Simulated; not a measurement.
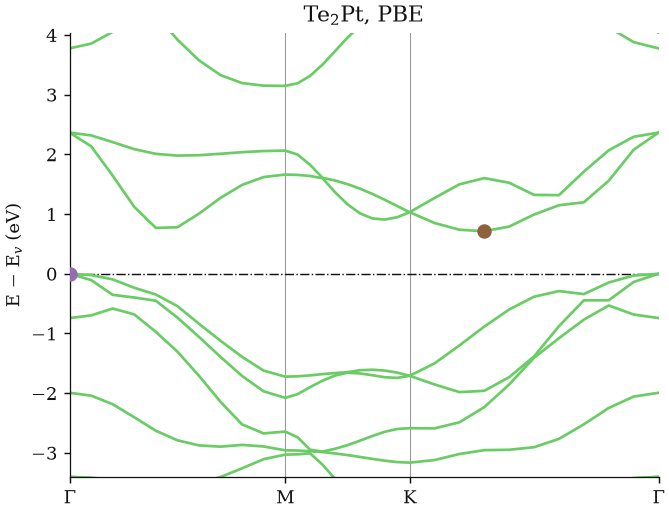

What does this figure show?

Band structure of Te2Pt (slab), 3 atoms in the cell, 1T monolayer type. Computed with an electronic-structure code: DFT, PBE, plane waves, PAW, no spin polarisation, 12×12×1 k mesh, Fermi-Dirac smearing of 0.02 eV. Energies are counted from the top of the valence band.

The bands leave a gap. The gap along this path is 0.71 eV and indirect, from the valence-band top at Γ to the conduction-band bottom between K and Γ; the smallest direct gap is 1.12 eV, between Γ and M. Two bands meet at the valence-band top at Γ: it is doubly degenerate (spin aside). The top valence band spans 1.7 eV and the lowest conduction band 1.7 eV. The direct gaps are 3.39 eV at M, 2.74 eV at K and 2.36 eV at Γ.

Spin-orbit coupling is left out, which matters for Pt and Te.

Timing: the PBE band structure behind this (3 atoms in its input) needed 9.2 s of wall time on 2 threads of AMD EPYC 7R13 (Zen 3), with a peak memory of 0.84 GiB. The host was shared, and the program was a development build.
